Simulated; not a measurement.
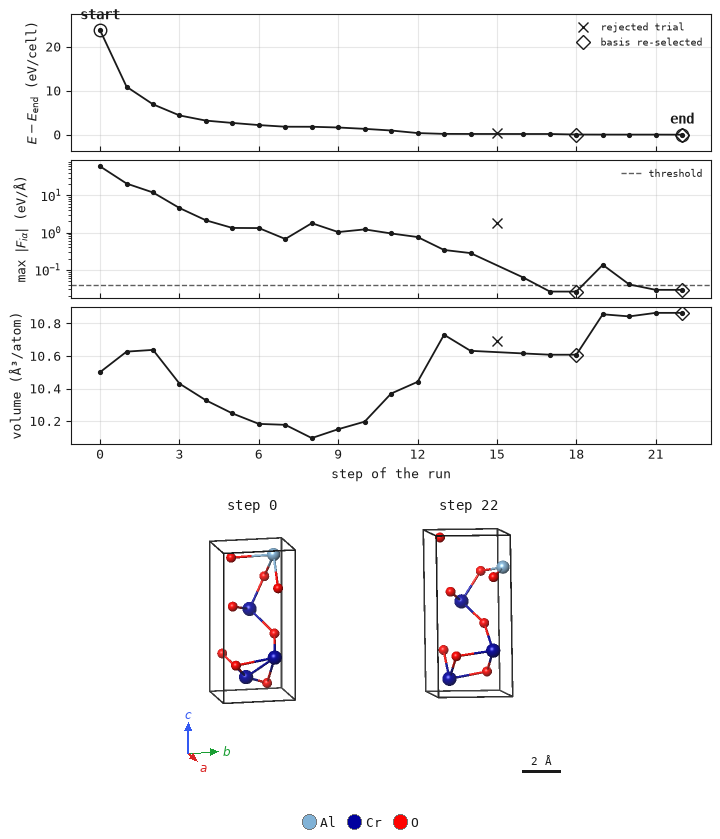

First and last geometry of a relaxation of solid AlCr₃O₆ (a generated structure, set up in P1) (coarse preliminary run), with the history of the run. The picture is a ball-and-stick view of the cell of the calculation, seen slightly off an axis.

Theory: DFT PBE, scalar-relativistic, plane waves, PAW. Settings: plane-wave cutoff 420 eV; k-point mesh 6 × 4 × 2; occupations gaussian; smearing width 0.1 eV; collinear spin; cell and atoms relaxed; force threshold 0.04 eV/Å; at most 70 steps.

Read the history and describe the run.

Answer. It converged. The energy falls by 23.727 eV per cell of the calculation in 19 accepted moves (22 points after the start). The largest force component goes from 60 to 0.029 eV/Å. Pressure: 51.99 GPa at the start and 0.07 GPa at the end. The line search rejected the trial step at point 15 of the run, counted from 0. The SCF was repeated twice at an unchanged geometry on a basis and grid sized afresh for the cell, which shifted the energy by 0.119 eV per cell of the calculation at most. The Al atom moves most relative to the cell: 1.87 Å roughly along [−1 1 −1]. Largest moves by element: Al 1.87 Å, O 1.14 Å, Cr 0.95 Å. The drawn cell changes as follows: a 3.238 → 2.996 Å (−7.5 %), b 3.948 → 4.080 Å (+3.3 %), c 8.214 → 9.032 Å (+10.0 %), α 90.0° → 93.8°, β 90.0° → 80.5°; the volume changes by +3.5 %. Among the contacts that change: Al–O 1.209 → 3.864 Å, Al–Cr 2.192 → 4.766 Å, Al–O 2.296 → 3.859 Å, Cr–O 3.503 → 1.958 Å. New near contacts form: Al–O (3.22 → 1.77 Å), Cr–O (2.77 → 2.05 Å), Cr–O (3.50 → 1.96 Å). Near contacts open: Al–Cr (2.19 → 4.77 Å), Al–O (1.21 → 3.86 Å), Al–O (2.30 → 3.86 Å), Cr–Cr (2.31 → 3.02 Å). Among the angles between lasting bonds that change: O–Cr–O 111.0° → 177.3°, O–Cr–O 142.0° → 82.9°, Cr–O–Cr 65.4° → 95.6°. The space group stays P1 (No. 1). The program noted that the starting moments weren't kept. The run may lie on a higher electronic state than the lowest, so the end point isn't shown to be the ground-state structure. The run took 8.5 min on 4 threads of Arm Neoverse V1, on a shared host, peak memory 1.1 GiB.
